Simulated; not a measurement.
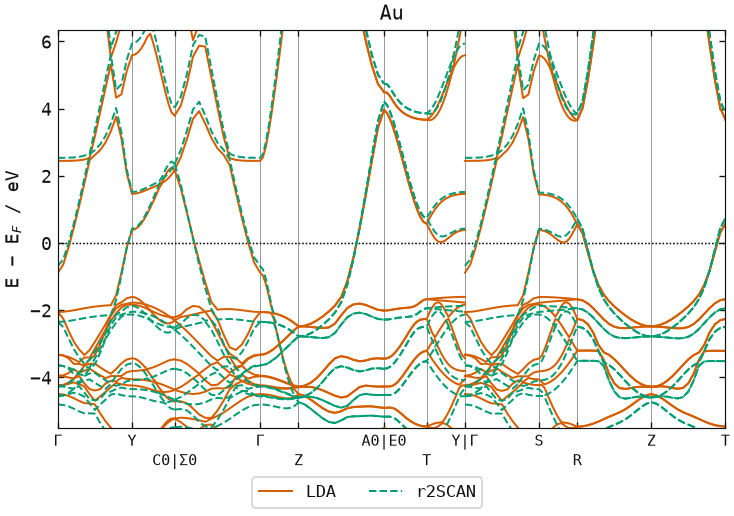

Band structures of Au, space group Cmcm, 2 atoms in the cell, by two methods on the same cell. Each is counted from its own Fermi level.

Question: How do the methods compare?

Answer: Both give a metal. The 2 bands that come within 1 eV of the Fermi level differ by 0.17 eV on average and by 0.30 eV at most (between Γ and Z).

Settings. LDA: DFT LDA, scalar-relativistic, plane waves, PAW, no spin polarisation, 22×22×12 k mesh, 420 eV cutoff. r2SCAN: DFT r2SCAN, scalar-relativistic, plane waves, PAW, no spin polarisation, 22×22×12 k mesh, 500 eV cutoff, Gaussian smearing of 0.1 eV.

The structure is an invented one, so it need not be a known or stable phase. Spin-orbit coupling is left out, which matters for Au.

Wall times with 2 atoms in the input: LDA single point, 75 s; r2SCAN single point, 2.3 min. They ran on one thread of Arm Neoverse V2. This isn't a like-for-like benchmark. The hosts were shared with other jobs. The program was a development build.
